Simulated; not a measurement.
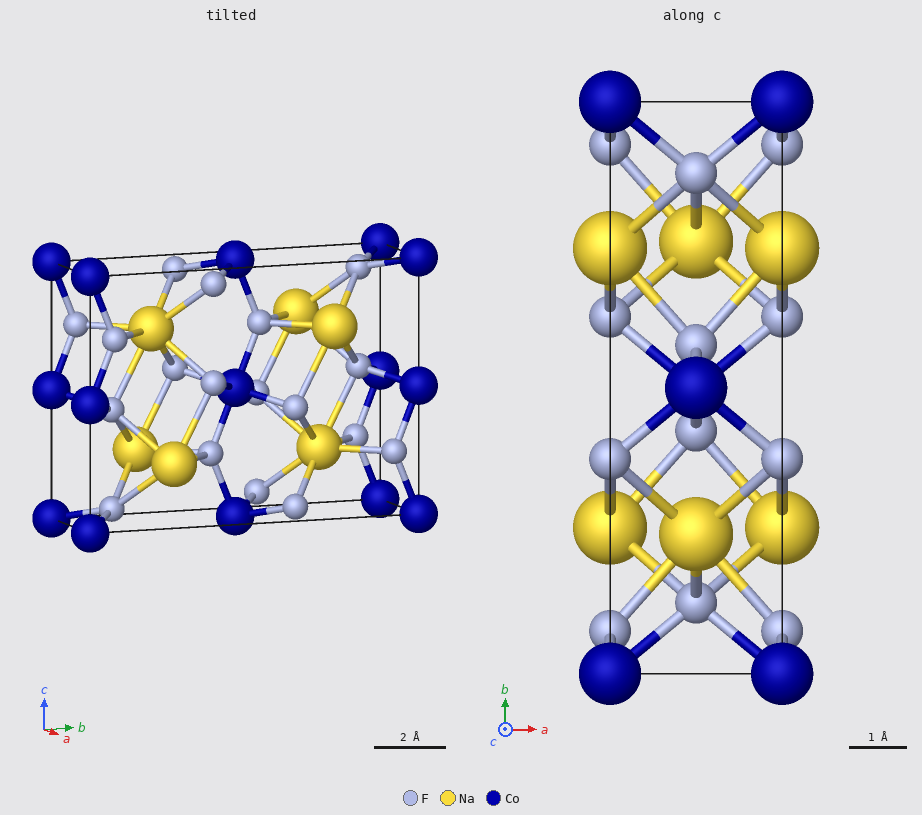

Structure drawing (ball-and-stick), viewed slightly off an axis and along the c axis. Thin lines show the conventional unit cell, with boundary atoms drawn in all their periodic places. Cell: a = 3.02 Å, b = 10.04 Å, c = 7.39 Å, α = 90.00°, β = 90.00°, γ = 90.00°.

The model is a generated cell, made by putting these elements into a known structure type (the compound may or may not exist in this form); its atoms and cell weren't optimised. A calculation with the program used it as input.

> What structure is drawn here?

It has the composition NaCoF3. Space group Cmcm (No. 63), lattice base-centred orthorhombic. It has 20 atoms to the cell (4 Na, 4 Co, 12 F). The neighbours of Na are eight F at about 2.3 to 2.6 Å. Each Co has six F in a distorted octahedral arrangement at about 2.0 Å. F takes two kinds of site: 4c with two Na and two Co (about 2.3 Å to Na, 2.0 Å to Co); 8f with three Na and two Co (about 2.5 to 2.6 Å to Na, 2.0 Å to Co). With all bonds counted the structure is a three-dimensional framework. Leaving out the bonds to Na, what remains is CoF3 layers parallel to (010).

Method used: unnamed code, DFT, PAW plane waves, PBEsol+U. It ran with wavefunction cutoff 420 eV, k-points about 0.36 Å⁻¹ apart, Fermi-Dirac smearing of 0.1 eV, U_eff = 5.57 eV on Co d, inter-site V terms, collinear spins.

> Which atoms carry magnetic moments in this run, and how do they order?

The state reached is antiferromagnetic. Sizes: Co 2.6 μB; net moment 0.0 μB in the run's cell of 10 atoms.

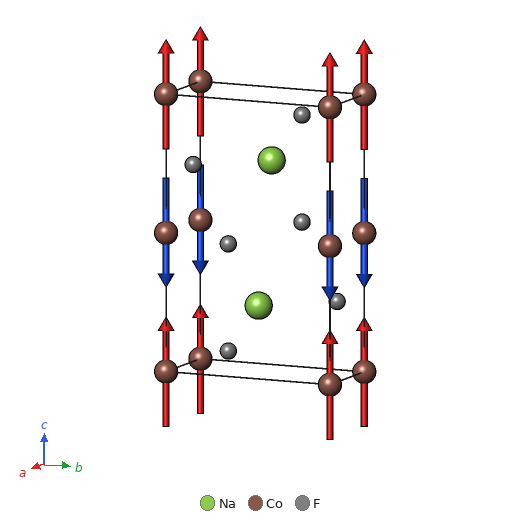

Site moments above 0.25 μB as arrows, small induced ones on non-metal atoms left out (red along the largest or up, blue against, purple across). The run's cell of 10 atoms is drawn, so axes and origin can differ from the first picture.

> Does it come out as a metal, or with a gap?

An insulator at this level, with a gap of 4.73 eV on the k-mesh.

> What net charge does each kind of atom have (Bader)?

Na +0.90 e; Co +1.47 e; F -0.79 e.

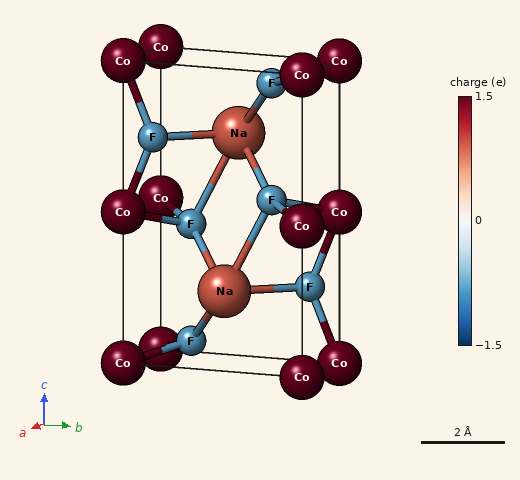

The atoms coloured by those charges. The run's cell of 10 atoms is drawn, so axes and origin can differ from the first picture.

> Does the calculation find this structure at rest?

No. The largest force is 0.81 eV/Å, on F. The pressure is 5.5 GPa, so the cell would expand.

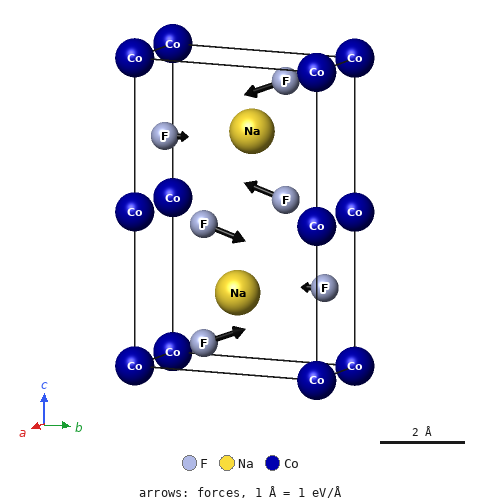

The forces as arrows. The run's cell of 10 atoms is drawn, so axes and origin can differ from the first picture.

Run time: the run behind this (10 atoms in its input) took 95 s of wall time on 2 threads (processor not recorded). The program was a development build.
